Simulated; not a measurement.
```
Hf O
1.0
     3.19989    0.00000    0.00000
     0.00000    3.19989    0.00000
     0.00000    0.00000    7.16023
Hf O
2 6
Direct
  0.00000 0.00000 0.00000
  0.50000 0.50000 0.50000
  0.00000 0.50000 0.25000
  0.50000 0.00000 0.75000
  0.50000 0.00000 0.25000
  0.00000 0.50000 0.75000
  0.00000 0.00000 0.50000
  0.50000 0.50000 0.00000
```

Space group I4/mmm; a structure generated by program, which may or may not match a known phase.

These are results of DFT PBE, scalar-relativistic, plane waves, PAW, not measurements.

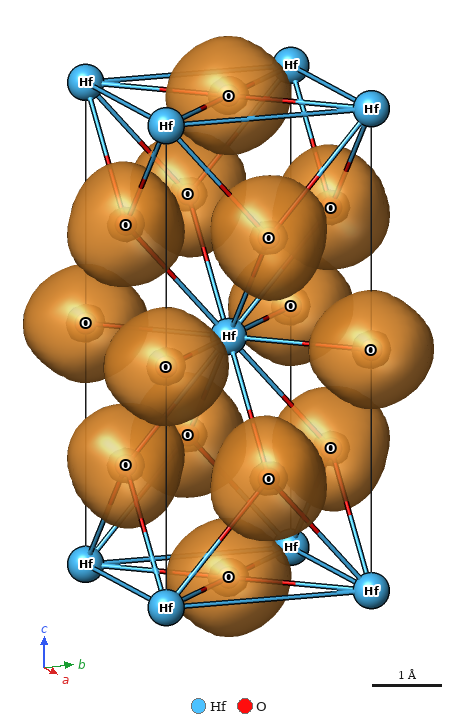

HfO$_{3}$. Isosurface of the electron localisation function at 0.6 (orange), seen slightly off an axis. Core shells and regions of very low density are left out. Sticks mark near contacts.

In a PAW calculation such maps are meaningful between the atoms, not at the nuclei.

**What do the ELF domains correspond to?**

The surface consists of six regions wrapped around O (the valence shell of each), counted in one cell of 8 atoms. Regions shared between cells count once.

Values along some short contacts:
Hf–O (2.26 Å): the ELF peaks at about 0.85 in the valence shell of O, 0.6 Å from its nucleus, and drops to about 0.15 between the two atoms: no shared electron pair shows on this line. Hf–Hf (3.20 Å): the ELF is about 0.05 at the midpoint: no shared electron pair shows on this line.

**Metal or insulator at this level of theory?**

It is metallic or semimetallic at this level of theory: no gap opens.

Cost: the PBE cell relaxation behind this (4 atoms in its input) took 9.2 min (wall time) on one thread of AMD EPYC (Zen 3), with a peak memory of 0.79 GiB. Launch command: `dft run input.yaml --threads 1 --pin off --max-ram 2560MiB --backend cpu --events-out ev --progress --plain --runs-dir out`. The host was shared, so the time is rough. The program was a development build.
